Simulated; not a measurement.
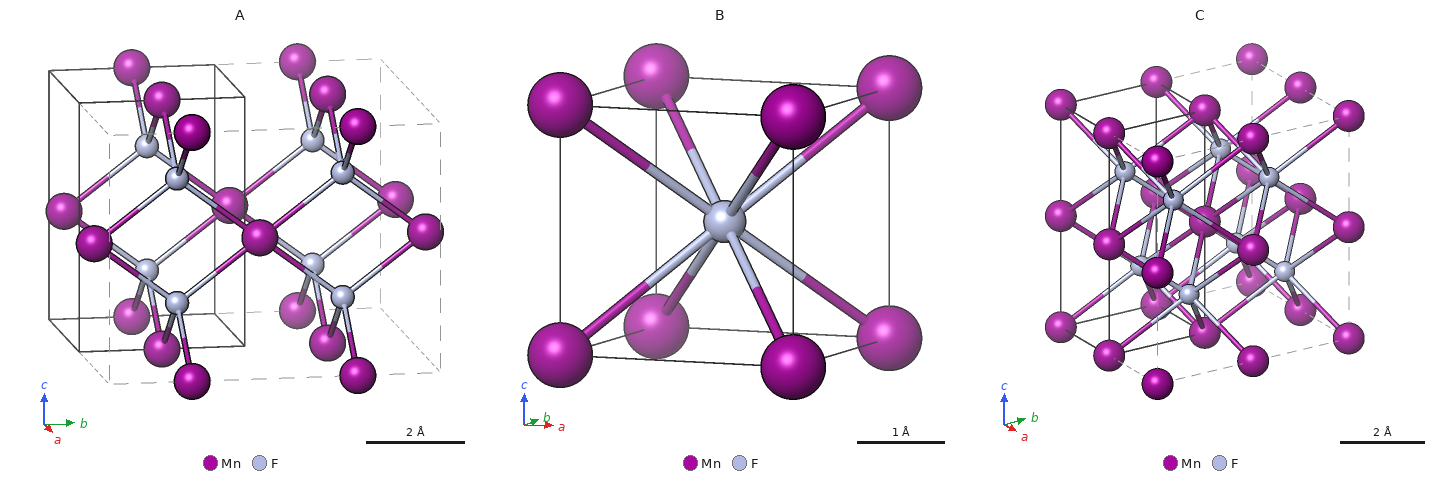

Three structures of MnF, each relaxed to rest (conventional cells in solid outline, small ones repeated, each panel with its own scale). Method: DFT PBE, scalar-relativistic, plane waves, PAW, with collinear spins.

> Give the type and space group of each panel.

A: 4 atoms a cell on a primitive tetragonal lattice, P4_2/mmc; B: caesium chloride (CsCl, B2) type, Pm-3m; C: nickel arsenide (NiAs) type, P6_3/mmc.

> Rank them by energy, lowest first.

A, then C (+264 meV/atom) and B (+349 meV/atom), energies at zero smearing.

> Collect the results in a table.

| panel | structure | E − E(lowest) (meV/atom) | volume (Å³/atom) | gap (eV) |
| --- | --- | --- | --- | --- |
| A | P4_2/mmc | 0 | 15.7 | metal |
| C | P6_3/mmc | 264 | 14.5 | metal |
| B | Pm-3m | 349 | 12.5 | metal |

Some of these may be structure types tried for this composition rather than known phases, and the most stable form need not be among them. Gaps are taken on the k-mesh, the band path or extra points of each run.

Timing: 3 timed runs behind this (PBE cell relaxation; inputs of 2 to 4 atoms) needed 1.8 to 4.5 min of wall time each, on one thread of Arm Neoverse V1. The hosts were shared, so the times are rough. The program was a development build.
